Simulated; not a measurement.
System: ScCu, space group Pm-3m (No. 221) (cell built by us, not taken from a database).

Input file:
```
crystal:
  lattice:
    - [3.2598319391, 0.0, 0.0]
    - [0.0, 3.2598319391, 0.0]
    - [0.0, 0.0, 3.2598319391]
  atoms:
    - { symbol: Sc, position: [0.0, 0.0, 0.0] }
    - { symbol: Cu, position: [0.5, 0.5, 0.5] }
basis:
  ecutwfc: 420
  ecutrho_ratio: 4
kpoints:
  mp_grid: { grid: [10, 10, 10] }
hamiltonian:
  xc: pbe
scf:
  occupations: { method: methfessel_paxton, width: 0.2 }
output: {}
phonons:
  supercell: [2, 2, 2]
  qpath:
    path:
      - [[0.0, 0.0, 0.0], [0.0, 0.5, 0.0], [0.5, 0.5, 0.0], [0.0, 0.0, 0.0], [0.5, 0.5, 0.5], [0.0, 0.5, 0.0]]
      - [[0.5, 0.5, 0.5], [0.5, 0.5, 0.0]]
    npoints: 6
  electrical_resistivity: { mesh: [20, 20, 20], temperatures: [50, 100, 200, 300, 500] }
  superconductivity: { mesh: [20, 20, 20], eliashberg_equations: false }
```

Command:
```bash
dft run input.yaml --threads 8 --pin off --max-ram 15360MiB --backend cpu --events-out ev --progress --plain --runs-dir out
```

How it was computed, with an electronic-structure code: plane-wave density functional theory, PAW datasets, Methfessel-Paxton smearing 0.2 eV: electron-phonon coupling from a displaced supercell and closed forms of the transition temperature against the Coulomb pseudopotential; spin fluctuations left out. Level: PBE, no spin polarisation.

- PAW set: soft_2
- wave cutoff: 420 eV
- k mesh: 10×10×10
- supercell: (2, 2, 2)
- fine mesh: 20×20×20

Predict the Tc by McMillan and Tc by Allen–Dynes against Coulomb pseudopotential μ*. The Coulomb pseudopotential μ* takes the values 0.08, 0.10, 0.12, 0.13, 0.14, 0.16, 0.20.

The Tc by McMillan falls from 0.65 K at Coulomb pseudopotential μ* 0.08 to 0.00 K at 0.20. The Tc by Allen–Dynes falls from 0.67 K at Coulomb pseudopotential μ* 0.08 to 0.00 K at 0.20. The electron-phonon coupling λ is 0.373. The logarithmic mean phonon energy is 12.3 meV.

| Coulomb pseudopotential μ* | Tc by McMillan (K) | Tc by Allen–Dynes (K) |
| --- | --- | --- |
| 0.08 | 0.65 | 0.67 |
| 0.10 | 0.39 | 0.40 |
| 0.12 | 0.21 | 0.21 |
| 0.13 | 0.15 | 0.15 |
| 0.14 | 0.10 | 0.10 |
| 0.16 | 0.04 | 0.04 |
| 0.20 | 0.00 | 0.00 |

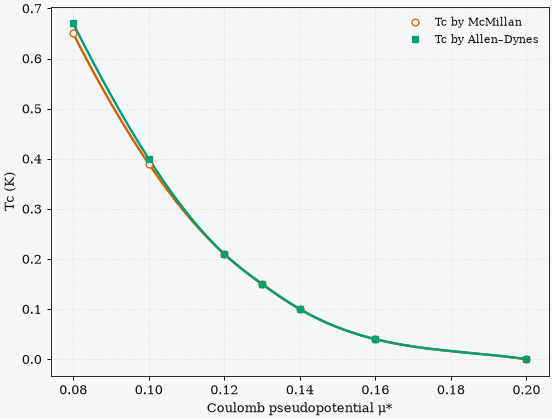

Caveats: not converged in the fine mesh; small supercell, couplings not converged in it.

A run of the PBE phonon calculation behind this took 44 s on 8 threads of Arm Neoverse V2, with a peak memory of 2.4 GiB. The host was shared, so the time is rough. The program was a development build.
